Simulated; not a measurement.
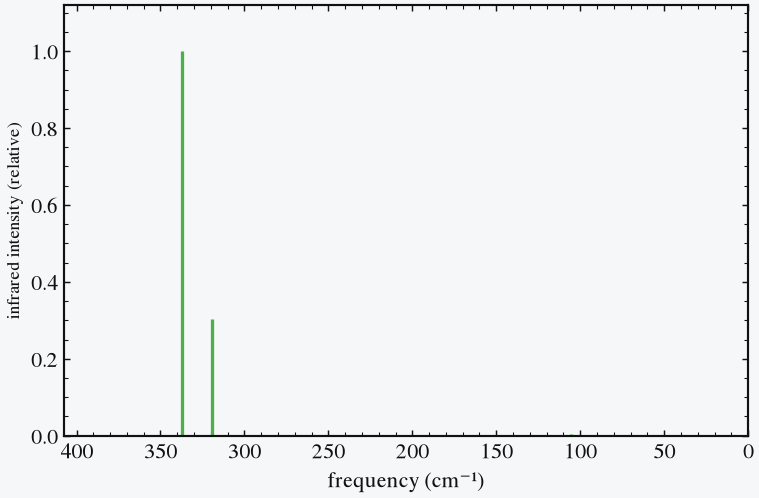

How it was computed, with an electronic-structure code: infrared-active and silent optical phonons at the zone centre of an insulator with atoms at rest in the given cell, intensity summed over the level, zero macroscopic field, imaginary frequencies are negative; PAW. Level: PBE, no spin polarisation.

```
    setting   value
wave cutoff  420 eV
     k mesh   4×4×4
occupations   fixed
   pressure   0 GPa
```

Starting cell:
```
CELL_PARAMETERS angstrom
6.98516 0.00000 0.00000
0.00000 6.98516 0.00000
0.00000 0.00000 6.98516
ATOMIC_POSITIONS crystal
Mg 0.50000 0.00000 0.75000
Mg 0.75000 0.50000 0.00000
Mg 0.00000 0.75000 0.50000
Mg 0.50000 0.00000 0.25000
Mg 0.25000 0.50000 0.00000
Mg 0.00000 0.25000 0.50000
S 0.00000 0.50000 0.75000
S 0.75000 0.00000 0.50000
S 0.50000 0.75000 0.00000
S 0.00000 0.50000 0.25000
S 0.25000 0.00000 0.50000
S 0.50000 0.25000 0.00000
```

Caption: Infrared spectrum of the zone-centre phonons for MgS, space group Pm-3n (No. 223) (cell built by us, not taken from a database). The spectrum is scaled to its strongest line. These are zero-field (TO) frequencies; inactive modes don't show.

The strongest infrared line is at 337.0 cm⁻¹, followed by 319.1 (30 % of it).

Caveats: response not fully shown to be converged on the k mesh.

Time and hardware: the PBE phonon run behind this took 15 min on one thread of Arm Neoverse V1, with a peak memory of 2.1 GiB. The command was `dft run input.yaml --threads 1 --pin off --max-ram 2560MiB --backend cpu --events-out ev --progress --plain --runs-dir out`. The host was shared, and the program was a development build.
